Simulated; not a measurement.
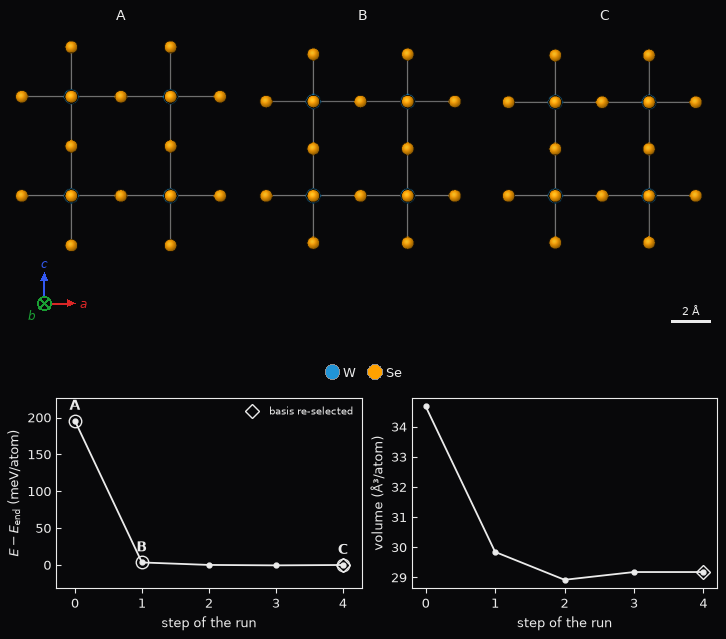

Frames of a relaxation of solid WSe3 (a generated structure, set up in Pm-3m) (coarse preliminary run), marked on the history of the run. A ball-and-stick model of the cell of the calculation, seen along the b axis.

These are results of DFT PBEsol, scalar-relativistic, plane waves, PAW, not measurements. Set-up: plane-wave cutoff 420 eV; k-point mesh 4 × 4 × 4; occupations gaussian; smearing width 0.1 eV; no spin polarisation; cell and atoms relaxed; force threshold 0.05 eV/Å; at most 80 steps.

Describe the path.

Answer. The energy falls by 195 meV per atom in 3 accepted moves (4 points after the start). All forces vanish by symmetry, so only the cell relaxes. The pressure goes from −9.65 to −0.02 GPa. The SCF was repeated once at an unchanged geometry on a basis and grid sized afresh for the cell, which shifted the energy by 0.5 meV per atom at most. The atoms keep their places relative to the cell (all moves are under 0.005 Å). Cell: a = b = c 5.176 → 4.887 Å (−5.6 %). Volume −15.8 %. Among the contacts that change: Se–W 2.588 → 2.444 Å. The space group stays Pm-3m (No. 221). The run took 5 s on 2 threads of Intel(R) Xeon(R) 6975P-C (Granite Rapids), with other jobs on the host, peak memory 0.47 GiB. Energy changes below include the shifts from bases selected anew. From step 0 to 1: volume −13.9 %, energy −192 meV per atom. From step 1 to 4: volume −2.2 %, energy −3.5 meV per atom.

| step | E − E(0), meV/atom | pressure, GPa | volume, Å³/atom | note |
| --- | --- | --- | --- | --- |
| 0 | 0.00 | -9.65 | 34.676 |  |
| 1 | -192.03 | -1.81 | 29.848 |  |
| 2 | -195.41 | 0.75 | 28.923 |  |
| 3 | -195.97 | -0.01 | 29.180 |  |
| 4 | -195.49 | -0.02 | 29.180 | same geometry, new basis |
